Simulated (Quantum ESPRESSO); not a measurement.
**Run report: CuF₂, single-point calculation (part 4 of 4)**

Continued. System: CuF₂ (P-3m1, 3 atoms in the cell). Method: Kohn-Sham DFT of a periodic cell, PBE, DFT+U, JTH 2.0 PBE, spin-polarised (Quantum ESPRESSO 7.5); cutoff 489.81 eV, 5×5×3 k-mesh, Gaussian smearing of 0.05 eV, collinear spins. The structure was built on a prototype by a generator; it need not be a known phase.

Geometry of the input (Å; fractional positions):
```
2.9367  0.0000  0.0000
-1.4683  2.5432  0.0000
0.0000  0.0000  4.7375
Cu 0.0000  0.0000  0.0000
F  0.3333  0.6667  0.2520
F  0.6667  0.3333  0.7480
```

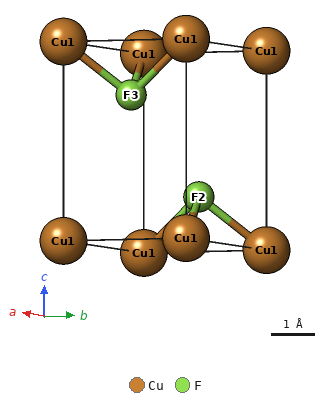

Fig. 1: The input geometry (ball-and-stick view of the cell of the calculation, seen at an oblique angle; atoms are numbered from 1 in the order of the input).

**What the program printed, continued**
```
          k = 0.2000-0.3464 0.2066 (   870 PWs)   bands (ev):

  -105.1855 -62.8727 -62.8043 -62.0255 -15.6186 -15.4382   1.1830   1.4331
     2.2274   2.4013   2.7783   3.3183   3.9102   4.4471   4.6457   6.1166
     6.7184  13.1594  17.6428  18.5153  19.8486  22.8637  23.9416  25.4738
    28.1940  30.0701  32.4816

          k = 0.2000-0.3464-0.2066 (   870 PWs)   bands (ev):

  -105.1855 -62.8727 -62.8043 -62.0255 -15.6186 -15.4382   1.1830   1.4330
     2.2276   2.4015   2.7783   3.3184   3.9102   4.4464   4.6462   6.1163
     6.7187  13.1593  17.6428  18.5153  19.8487  22.8637  23.9416  25.4738
    28.1938  30.0702  32.4816

          k = 0.2000-0.1155 0.0000 (   873 PWs)   bands (ev):

  -105.1858 -62.8664 -62.8040 -62.0244 -15.9336 -15.4300   0.8860   1.9238
     2.3214   2.5311   3.1912   3.8014   4.0969   4.2807   4.6416   6.1849
     6.7494  11.0579  17.0665  19.4431  20.8089  24.0162  25.0439  27.5522
    30.2661  30.7596  31.7129

          k = 0.2000-0.1155 0.2066 (   878 PWs)   bands (ev):

  -105.1858 -62.8666 -62.8042 -62.0247 -15.8410 -15.5303   1.0868   1.7936
     2.3190   2.4919   3.2091   3.6445   4.1766   4.2548   4.7791   6.0605
     6.6396  11.6082  15.7964  20.5936  21.7202  24.0265  24.8043  25.5497
    29.3051  29.5451  33.3841

          k = 0.2000-0.1155-0.2066 (   878 PWs)   bands (ev):

  -105.1858 -62.8666 -62.8045 -62.0245 -15.8367 -15.5350   1.1303   1.7583
     2.3599   2.6213   3.1500   3.4866   4.1080   4.2785   4.6995   6.1636
     6.7249  11.6129  15.7728  20.5526  21.7510  23.9358  24.5850  25.7301
    29.8743  30.6166  32.0031

          k = 0.4000 0.2309 0.0000 (   875 PWs)   bands (ev):

  -105.1861 -62.8653 -62.8082 -62.0319 -15.6002 -15.4217   0.7866   1.8232
     1.9717   2.6537   2.8928   3.0826   3.5275   4.5157   4.7608   6.1362
     6.9245  13.5637  16.5555  19.7208  20.2791  22.1545  22.8886  23.7531
    30.4119  31.5308  32.5815

          k = 0.4000 0.2309 0.2066 (   873 PWs)   bands (ev):

  -105.1858 -62.8661 -62.8080 -62.0310 -15.5371 -15.4868   0.7121   1.5210
     2.2527   2.5897   3.0519   3.1622   3.5162   4.5199   4.7337   6.2045
     6.8956  13.7344  16.2413  18.5178  21.2216  22.8889  23.1292  24.2739
    28.9279  30.4803  31.1022

          k = 0.4000 0.2309-0.2066 (   873 PWs)   bands (ev):

  -105.1856 -62.8661 -62.8073 -62.0317 -15.5787 -15.4435   0.6374   1.4643
     2.2718   2.5472   3.2199   3.3287   3.4729   4.5241   4.7955   5.9891
     6.8721  13.5973  16.5053  18.4393  21.5165  22.6364  22.9181  24.5530
    28.0698  30.3026  32.0832

          k = 0.4000 0.4619 0.0000 (   872 PWs)   bands (ev):

  -105.1855 -62.8688 -62.8078 -62.0314 -15.4642 -15.4308   0.9941   1.7944
     2.0069   2.2570   2.5285   2.8682   3.8926   4.5912   4.6609   6.0940
     6.7494  15.3463  15.7533  18.7406  20.9967  21.0836  23.3056  23.8096
    28.0840  30.3403  33.5042

          k = 0.4000 0.4619 0.2066 (   863 PWs)   bands (ev):

  -105.1856 -62.8685 -62.8070 -62.0310 -15.4659 -15.4290   0.9208   1.5218
     2.0991   2.4470   2.5565   2.9790   3.8121   4.5611   4.6304   6.1998
     6.8326  15.2975  15.8261  18.8607  19.3251  22.0182  23.5302  24.8603
    28.2114  30.9153  32.2504

          k = 0.4000 0.4619-0.2066 (   863 PWs)   bands (ev):

  -105.1856 -62.8685 -62.8070 -62.0310 -15.4658 -15.4290   0.9208   1.5219
     2.0990   2.4472   2.5563   2.9790   3.8120   4.5618   4.6298   6.2001
     6.8325  15.2974  15.8261  18.8607  19.3251  22.0181  23.5302  24.8605
    28.2112  30.9153  32.2504

          k = 0.4000 0.6928 0.0000 (   872 PWs)   bands (ev):

  -105.1849 -62.8736 -62.8059 -62.0283 -15.4784 -15.3966   0.9945   1.6609
     2.2123   2.3038   2.5422   2.8480   3.8329   4.4724   4.6811   6.0734
     6.7621  15.3769  15.7032  18.8120  21.0078  21.0956  23.2773  23.8515
    28.1031  30.2981  33.5015

          k = 0.4000 0.6928 0.2066 (   863 PWs)   bands (ev):

  -105.1850 -62.8737 -62.8050 -62.0277 -15.4663 -15.4072   0.9497   1.4287
     2.2331   2.3217   2.7396   2.9541   3.8065   4.4106   4.6464   6.1295
     6.8728  15.3337  15.7730  18.9315  19.3297  22.0254  23.5214  24.8700
    28.3052  30.9095  32.2350

          k = 0.4000 0.6928-0.2066 (   863 PWs)   bands (ev):

  -105.1851 -62.8737 -62.8050 -62.0277 -15.4499 -15.4223   0.9557   1.4368
     2.2049   2.3771   2.6969   2.9269   3.8324   4.4320   4.6030   6.2248
     6.8027  15.3308  15.7745  18.9335  19.3254  22.0145  23.5206  24.9159
    28.2535  30.9101  32.2134

          k = 0.4000-0.2309 0.0000 (   875 PWs)   bands (ev):

  -105.1851 -62.8735 -62.8050 -62.0268 -15.5953 -15.3913   0.8283   1.8710
     2.0469   2.4016   2.9639   3.0534   3.8711   4.2162   4.6506   6.2731
     6.8227  13.5683  16.5513  19.7721  20.3079  22.2128  22.9137  23.7314
    30.4094  31.5385  32.5714

          k = 0.4000-0.2309 0.2066 (   873 PWs)   bands (ev):

  -105.1851 -62.8732 -62.8050 -62.0267 -15.5601 -15.4251   0.7103   1.5011
     2.1820   2.4172   3.1569   3.3807   3.9319   4.1631   4.6872   6.1540
     6.7312  13.6087  16.5098  18.4431  21.5638  22.6329  22.9443  24.6566
    28.0706  30.2848  32.0548

          k = 0.4000-0.2309-0.2066 (   873 PWs)   bands (ev):

  -105.1850 -62.8732 -62.8047 -62.0270 -15.5374 -15.4488   0.7757   1.4909
     2.2267   2.5606   3.0464   3.1412   3.9023   4.1784   4.6452   6.2480
     6.8333  13.7356  16.2563  18.5051  21.3265  22.9091  23.1691  24.2654
    28.9231  30.4731  31.1286

          k = 0.4000 0.0000 0.0000 (   871 PWs)   bands (ev):

  -105.1854 -62.8680 -62.8061 -62.0286 -15.6769 -15.4021   1.3377   1.6227
     1.9375   2.3633   2.6474   3.2304   3.9080   4.5821   4.7164   6.1515
     6.7356  12.9543  18.3911  18.9522  20.0415  20.5701  24.7066  25.2619
    28.3953  30.9776  32.0621

          k = 0.4000 0.0000 0.2066 (   870 PWs)   bands (ev):

  -105.1854 -62.8680 -62.8064 -62.0282 -15.6124 -15.4681   1.2258   1.3654
     2.3080   2.3821   2.6744   3.2723   3.9431   4.4983   4.7227   6.1385
     6.7224  13.1569  17.6163  18.5779  19.7632  22.8599  23.9098  25.4647
    28.1664  30.0656  32.4980

          k = 0.4000 0.0000-0.2066 (   870 PWs)   bands (ev):

  -105.1855 -62.8680 -62.8056 -62.0290 -15.6215 -15.4606   1.1746   1.3476
     2.3827   2.5007   2.6022   3.3094   3.8277   4.5239   4.7685   5.9986
     6.8230  13.1504  17.6286  18.5669  19.7843  22.8528  23.9126  25.4644
    28.0892  30.1126  32.5255

     the Fermi energy is     6.4565 ev

!    total energy              =    -605.52680625 Ry
     total all-electron energy =      -605.526806 Ry
     estimated scf accuracy    <       0.00000002 Ry
     smearing contrib. (-TS)   =      -0.00000000 Ry
     internal energy E=F+TS    =    -605.52680625 Ry

     The total energy is F=E-TS. E is the sum of the following terms:
     one-electron contribution =    -409.85859521 Ry
     hartree contribution      =     163.21144746 Ry
     xc contribution           =     -49.93277929 Ry
     ewald contribution        =    -242.70755799 Ry
     Hubbard energy            =       0.02686605 Ry
     one-center paw contrib.   =     -66.26618725 Ry

     total magnetization       =     1.00 Bohr mag/cell
     absolute magnetization    =     1.04 Bohr mag/cell

     convergence has been achieved in  42 iterations

     Forces acting on atoms (cartesian axes, Ry/au):

     atom    1 type  1   force =    -0.00000129   -0.00000146   -0.00000120
     atom    2 type  2   force =    -0.02821920   -0.01624133   -0.03289457
     atom    3 type  2   force =     0.02822049    0.01624279    0.03289577

     Total force =     0.065456     Total SCF correction =     0.000138

=------------------------------------------------------------------------------=
   JOB DONE.
=------------------------------------------------------------------------------=
```

**File pp_density.out**
```
This program is part of the open-source Quantum ESPRESSO suite
     for quantum simulation of materials; please cite
         "P. Giannozzi et al., J. Phys.:Condens. Matter 21 395502 (2009);
         "P. Giannozzi et al., J. Phys.:Condens. Matter 29 465901 (2017);
         "P. Giannozzi et al., J. Chem. Phys. 152 154105 (2020);
          URL
     in publications or presentations arising from this work. More details at

     ./tmp/pwscf.save/
     file Cu.GGA_PBE-JTH.UPF: wavefunction(s)  3S 3P 0P 3D 0D renormalized
     file F.GGA_PBE-JTH.UPF: wavefunction(s)  0S 2P 0P renormalized

     IMPORTANT: XC functional enforced from input :
     Exchange-correlation= PBE
                           (   1   4   3   4   0   0   0)
     Any further DFT definition will be discarded
     Please, verify this is what you really want

     G-vector sticks info
     --------------------
     sticks:   dense  smooth     PW     G-vecs:    dense   smooth      PW
     Sum         451     313    109                12827     6947    1327

     Using Slab Decomposition

     Check: negative core charge=   -0.000005

     Calling punch_plot, plot_num =   0
     Writing data to file  density.dat
     Reading data from file  density.dat

     Writing data to be plotted to file density.cube
     Plot Type: 3D                     Output format: Gaussian cube

=------------------------------------------------------------------------------=
   JOB DONE.
=------------------------------------------------------------------------------=
```

**File pp_potential.out**
```
This program is part of the open-source Quantum ESPRESSO suite
     for quantum simulation of materials; please cite
         "P. Giannozzi et al., J. Phys.:Condens. Matter 21 395502 (2009);
         "P. Giannozzi et al., J. Phys.:Condens. Matter 29 465901 (2017);
         "P. Giannozzi et al., J. Chem. Phys. 152 154105 (2020);
          URL
     in publications or presentations arising from this work. More details at

     ./tmp/pwscf.save/
     file Cu.GGA_PBE-JTH.UPF: wavefunction(s)  3S 3P 0P 3D 0D renormalized
     file F.GGA_PBE-JTH.UPF: wavefunction(s)  0S 2P 0P renormalized

     IMPORTANT: XC functional enforced from input :
     Exchange-correlation= PBE
                           (   1   4   3   4   0   0   0)
     Any further DFT definition will be discarded
     Please, verify this is what you really want

     G-vector sticks info
     --------------------
     sticks:   dense  smooth     PW     G-vecs:    dense   smooth      PW
     Sum         451     313    109                12827     6947    1327

     Using Slab Decomposition

     Check: negative core charge=   -0.000005

     Calling punch_plot, plot_num =  11
     Writing data to file  potential.dat
     Reading data from file  potential.dat

     Writing data to be plotted to file potential.cube
     Plot Type: 3D                     Output format: Gaussian cube

=------------------------------------------------------------------------------=
   JOB DONE.
=------------------------------------------------------------------------------=
```

**File pp_spin.out**
```
This program is part of the open-source Quantum ESPRESSO suite
     for quantum simulation of materials; please cite
         "P. Giannozzi et al., J. Phys.:Condens. Matter 21 395502 (2009);
         "P. Giannozzi et al., J. Phys.:Condens. Matter 29 465901 (2017);
         "P. Giannozzi et al., J. Chem. Phys. 152 154105 (2020);
          URL
     in publications or presentations arising from this work. More details at

     ./tmp/pwscf.save/
     file Cu.GGA_PBE-JTH.UPF: wavefunction(s)  3S 3P 0P 3D 0D renormalized
     file F.GGA_PBE-JTH.UPF: wavefunction(s)  0S 2P 0P renormalized

     IMPORTANT: XC functional enforced from input :
     Exchange-correlation= PBE
                           (   1   4   3   4   0   0   0)
     Any further DFT definition will be discarded
     Please, verify this is what you really want

     G-vector sticks info
     --------------------
     sticks:   dense  smooth     PW     G-vecs:    dense   smooth      PW
     Sum         451     313    109                12827     6947    1327

     Using Slab Decomposition

     Check: negative core charge=   -0.000005

     Calling punch_plot, plot_num =   6
     Writing data to file  spin.dat
     Reading data from file  spin.dat

     Writing data to be plotted to file spin.cube
     Plot Type: 3D                     Output format: Gaussian cube

=------------------------------------------------------------------------------=
   JOB DONE.
=------------------------------------------------------------------------------=
```

**File occup.txt**
```
 1.0000  0.0000  0.0000  0.0000  0.0000
 0.0000  1.0000  0.0000  0.0000  0.0000
 0.0000  0.0000  1.0000  0.0000  0.0000
 0.0000  0.0000  0.0000  1.0000  0.0000
 0.0000  0.0000  0.0000  0.0000  1.0000
 0.9982 -0.0036 -0.0126 -0.0198  0.0346
-0.0036  0.9928 -0.0254 -0.0400  0.0699
-0.0126 -0.0254  0.9100 -0.1415  0.2471
-0.0198 -0.0400 -0.1415  0.7774  0.3886
 0.0346  0.0699  0.2471  0.3886  0.3215
 0.0000  0.0000  0.0000  0.0000  0.0000
 0.0000  0.0000  0.0000  0.0000  0.0000
 0.0000  0.0000  0.0000  0.0000  0.0000
 0.0000  0.0000  0.0000  0.0000  0.0000
 0.0000  0.0000  0.0000  0.0000  0.0000
 0.0000  0.0000  0.0000  0.0000  0.0000
 0.0000  0.0000  0.0000  0.0000  0.0000
 0.0000  0.0000  0.0000  0.0000  0.0000
 0.0000  0.0000  0.0000  0.0000  0.0000
 0.0000  0.0000  0.0000  0.0000  0.0000
 0.0000  0.0000  0.0000  0.0000  0.0000
 0.0000  0.0000  0.0000  0.0000  0.0000
 0.0000  0.0000  0.0000  0.0000  0.0000
 0.0000  0.0000  0.0000  0.0000  0.0000
 0.0000  0.0000  0.0000  0.0000  0.0000
 0.0000  0.0000  0.0000  0.0000  0.0000
 0.0000  0.0000  0.0000  0.0000  0.0000
 0.0000  0.0000  0.0000  0.0000  0.0000
 0.0000  0.0000  0.0000  0.0000  0.0000
 0.0000  0.0000  0.0000  0.0000  0.0000
```

**Results in brief**

- outcome: converged
- space group (tolerance 0.01 Å): P-3m1 (164)
- electrons treated: 33
- free energy: −8238.6119 eV
- Fermi energy: 6.457 eV
- gap on the k-point mesh: 0.37 eV
- net moment of the cell: 1.00 μB
- integrated absolute moment: 1.04 μB
- largest force (length of the vector): 1.190 eV/Å
- hardware: 1 thread of Intel Xeon (Sapphire Rapids), 16 GiB of memory available, shared host
- wall time: 2.1 min
- peak memory: 0.12 GiB

**Remarks**

Points of doubt noted for this run: coarse mesh.
